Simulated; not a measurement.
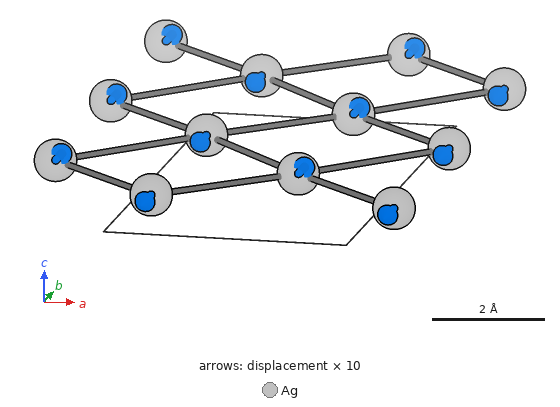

This is a relaxation of a free-standing layer of Ag (a generated structure, set up in Pmma) (coarse preliminary run). The starting structure is drawn; blue arrows show the displacements (the part carried along by the change of the cell is left out), 10 times their true length.

Style: ball-and-stick. Shown: the 1 × 2 repeat of the cell, outlined in the plane, without the vacuum, slightly off an axis.

Level of theory: DFT PBE, scalar-relativistic, plane waves, PAW.

The input:
```yaml
crystal:
  lattice:
    - [4.4464103, 0.0, 0.0]
    - [0.0, 4.45826014, 0.0]
    - [0.0, 0.0, 14.0]
  atoms:
    - { symbol: Ag, position: [0.25, 0.76737275, 0.5] }
    - { symbol: Ag, position: [0.75, 0.23262725, 0.5] }
  periodic: [true, true, false]
basis:
  ecutwfc: 420
kpoints:
  mp_grid: { grid: [4, 4, 1] }
hamiltonian:
  xc: pbe
scf:
  occupations: { method: gaussian, width: 0.1 }
  lower_state_search: "off"
output:
  forces: true
  stress: true
  eigenvalues: true
relax:
  adjacent_minimum: "off"
  f_tol: 0.04
  max_steps: 70
  cell: { stress_2d_tol: 0.16 }
```

Command:
```bash
dft run input.yaml --threads 1 --pin off --max-ram 2048MiB --backend cpu --events-out ev --progress --plain --runs-dir out
```

**Describe the change and its energy.**

The energy falls by 1.460 eV per cell of the calculation in 10 accepted moves (12 points after the start). Largest force component: 0.17 eV/Å at the start, 0.0012 eV/Å at the end. The line search rejected the trial step at point 7 of the run, counted from 0. At 1 point the geometry stayed and the basis and grid were re-selected for the new cell (energy shift of 1.7 meV per cell of the calculation at most each time). The largest moves relative to the cell and the layer's centre, 0.085 Å, are those of Ag1 and Ag2. Ag1 goes within the plane. In the plane the drawn cell goes a 4.446 → 2.746 Å (−38.2 %), b 8.917 → 9.777 Å (+9.6 %). Some distances before and after: Ag1–Ag1 4.446 → 2.746 Å, Ag1–Ag2 3.260 → 2.804 Å, Ag1–Ag2 (another image) 3.041 → 2.803 Å. Among the angles between lasting bonds that change: Ag2–Ag1–Ag2 94.0° → 58.7°, Ag2–Ag1–Ag2 90.0° → 121.4°, Ag2–Ag1–Ag2 86.0° → 58.6°. The program noted that it reset the height of the cell. The run took 67 s on 1 thread of Intel(R) Xeon(R) Platinum 8488C (Sapphire Rapids) (shared host), peak memory 0.6 GiB.
